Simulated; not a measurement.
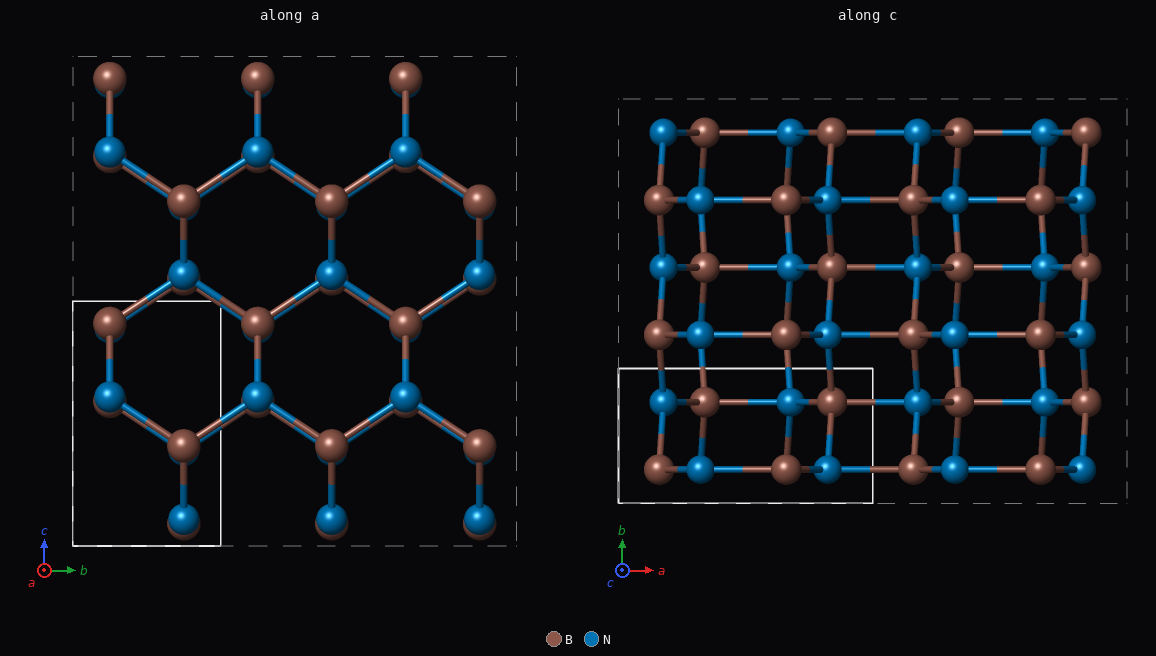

Structure drawing (ball-and-stick), viewed along the a axis and along the c axis. The drawing covers 2×3×2 cells, and the solid lines enclose one conventional unit cell.

BN, space group Pnma (No. 62), a = 4.89 Å, b = 2.59 Å, c = 4.29 Å, α = 90.00°, β = 90.00°, γ = 90.00°.

Run with DFT PBE, scalar-relativistic, plane waves, PAW and these settings: E_cut = 420 eV, the zone sampled with 6×10×6 points, Gaussian smearing of 0.02 eV, no spin polarisation.

### Is the electronic structure metallic or gapped?

An insulator at this level, with a gap of 5.66 eV, indirect; the smallest direct gap is 6.25 eV.

### Under what pressure is the structure?

The computed pressure is 0.0 GPa, close to zero.

The cell started as a structure type filled with these elements by a generator (whether the compound takes this form wasn't checked). Earlier steps of the study may have refined or changed the cell and positions. An electronic-structure calculation with the program was run on it.

Timing: the PBE single point behind this (8 atoms in its input) took 1.9 min on one thread of Arm Neoverse V1, with a peak memory of 0.46 GiB. The host was shared, so the time is rough. The program was a development build.
